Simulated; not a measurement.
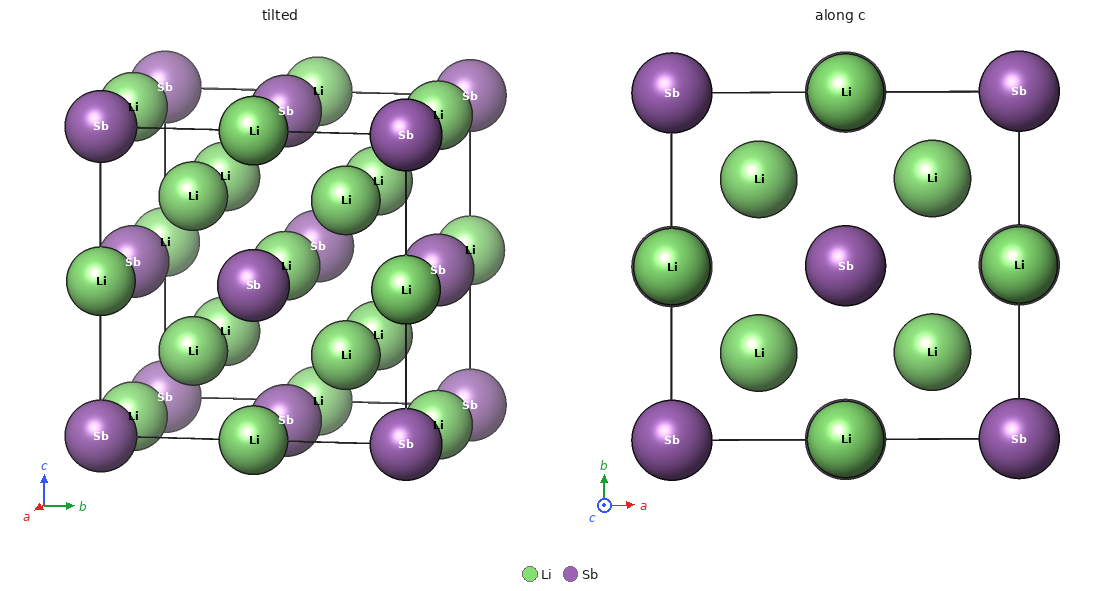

An orthographic spheres-only view of the structure, slightly off an axis and along the c axis. The wireframe shows the drawn cell (a repeat of the simulation cell).

Li$_{3}$Sb, a = 6.543 Å, b = 6.543 Å, c = 6.543 Å, α = 90.00°, β = 90.00°, γ = 89.71°. Strictly the space group is Immm (No. 71, within 0.01 Å). It is a distorted form of a face-centred cubic structure, space group Fm-3m (No. 225) within 0.25 Å: D0₃ (BiF₃ or Fe₃Al type). Its origin is a structure type filled with these elements by a generator (whether the compound takes this form wasn't checked). The cell was then strained or its atoms displaced on purpose. It went into a calculation with the program.

This one geometry was computed with an electronic-structure code (DFT, plane waves, PAW) at three levels of theory: r2SCAN, HSE06 and PBE. It was relaxed with r2SCAN and then strained.

> How does the band gap change with the level of theory?

PBE: a gap of 0.70 eV, indirect; r2SCAN: a gap of 1.09 eV, indirect; HSE06: a gap of 1.17 eV, indirect.

> Collect the results in a table.

| level | cutoff (eV) | k-mesh of the run's cell | gap (eV) | pressure (GPa) |
| --- | --- | --- | --- | --- |
| r2SCAN | 500 | 8×8×8 | 1.09 | 0.0 |
| HSE06 | 420 | 6×6×6 | 1.17 | -0.5 |
| PBE | 420 | 8×8×8 | 0.70 | 0.1 |

Gaps are taken on the k-mesh, the band path or extra points of each run.

Wall time of the runs with 4 atoms in the input: PBE single point, 11 s; r2SCAN single point, 24 s; HSE06 single point, 8.4 min. They ran on 2 threads (processor not recorded). The times give a sense of scale, and aren't a controlled comparison. The program was a development build.
